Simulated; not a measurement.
## Electronic structure of SbSeBr in real space

The calculation's input:

```
crystal:
  lattice:
    - [3.7659063868, 0.0, 0.0]
    - [0.0, 5.6955527027, 0.0]
    - [0.0, 0.0, 8.7117964448]
  atoms:
    - { symbol: Sb, position: [0.5, 0.0, 0.8064697974] }
    - { symbol: Sb, position: [0.0, 0.5, 0.1935302026] }
    - { symbol: Se, position: [0.0, 0.0, 0.6023099198] }
    - { symbol: Se, position: [0.5, 0.5, 0.3976900802] }
    - { symbol: Br, position: [0.5, 0.5, 0.8657380401] }
    - { symbol: Br, position: [0.0, 0.0, 0.1342619599] }
kpoints:
  mp_grid: { grid: [6, 4, 4] }
hamiltonian:
  xc: r2scan
  dispersion: rvv10
scf:
  occupations: { method: fermi_dirac, width: 0.03 }
relax:
  f_tol: 0.01
  cell: {}
  max_steps: 120
output:
  write_density: true
  write_potential: true
  elf: true
  volumetric_format: npy
```

Launched as:

```sh
dft run input.yaml --threads 2 --pin off --max-ram 2211MiB --backend cpu --events-out ev --progress --plain --runs-dir out
```

Below, planes, directions and counts refer to the conventional cell (a = 3.76 Å, b = 5.72 Å, c = 8.74 Å, α = 90.00°, β = 90.00°, γ = 90.00°).

The fields are those of the relaxed geometry.

Space group Pmmn; a cell that goes back to a database of computed crystals (as listed there, or changed since), not necessarily the ambient phase; started from the AlClO-59 prototype, which need not be the ambient phase.

The calculation used DFT, r2SCAN+rVV10, plane waves, PAW.

Core electrons are frozen (PAW), and the valence fields are smoothed inside the atomic spheres.

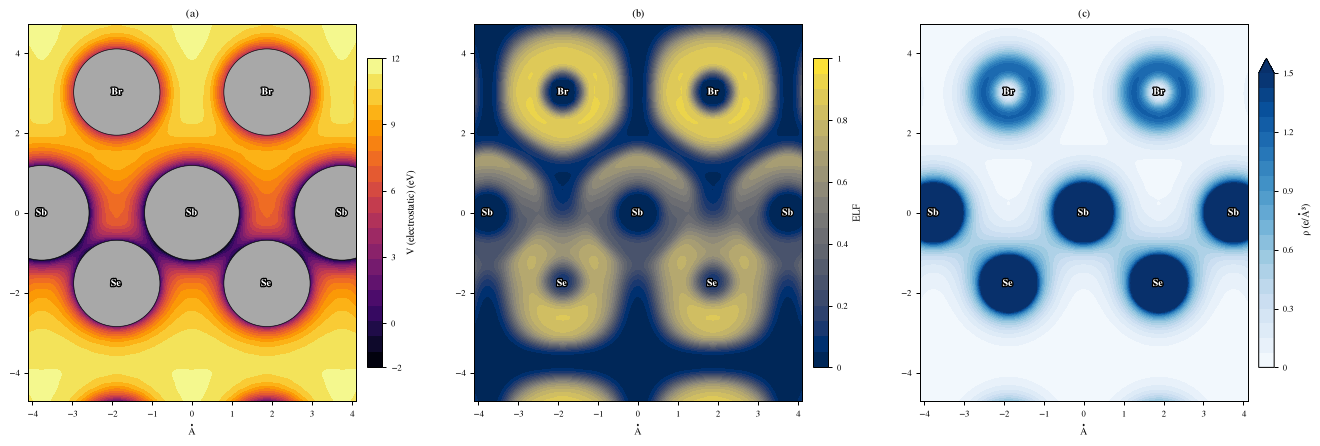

Figure 1. (a) electrostatic potential energy of an electron; (b) ELF; (c) valence charge density (pseudo) on the (010) plane of the conventional cell. Grey discs cover the atomic cores in the potential map.

Question: What does the map show?

Answer: The section cuts through Sb, Se and Br sites. Sb–Se (2.58 Å): ρ at the midpoint is about 0.52 e/Å³; the ELF is about 0.65 at the midpoint. Between the atoms the lowest density in this plane is 0.009 e/Å³. The ELF also peaks beside Se and Br, away from the bonds: lone-pair regions. Outside the cores the potential energy rises away from the atoms and is highest about 2.4 Å from the nearest atoms; its zero is arbitrary.

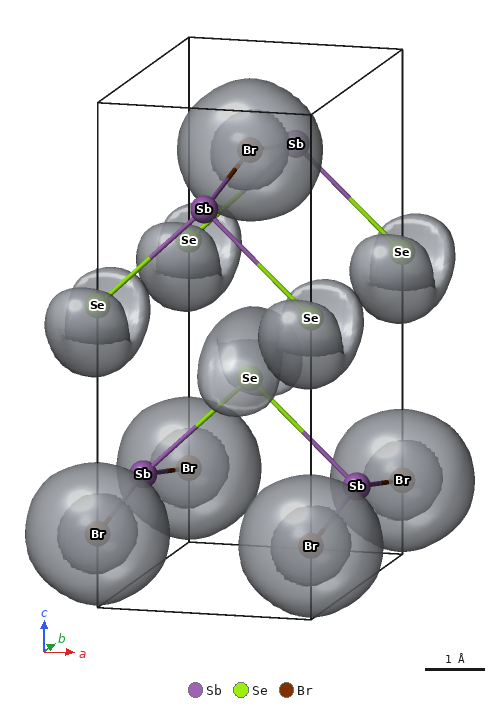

Figure 2. Isosurface of the electron localisation function at 0.8 (grey), seen slightly off an axis. Core shells and regions of very low density are left out. Sticks mark near contacts.

Question: Identify the bonds, lone pairs and shells in this picture.

Answer: The ELF exceeds this value in two regions wrapped around Br (the valence shell of each) and two regions wrapped around Se (the valence shell of each), counted in one cell of 6 atoms. Regions shared between cells count once. Profiles from the grid: Sb–Br (2.90 Å): the ELF is about 0.40 at the midpoint.

Question: Does the calculation give a band gap?

Answer: It is gapped, with a Kohn–Sham gap of 0.81 eV at the computed k-points (the band edges may lie off the mesh, which would make the gap smaller).

Time and hardware: the r2SCAN+rVV10 relaxation behind this (6 atoms in its input) needed 7.3 min (wall time) on 2 threads of Intel Xeon at 2.5 GHz (Skylake/Cascade Lake), with a peak memory of 1.2 GiB. The host was shared with other jobs. The program was a development build.
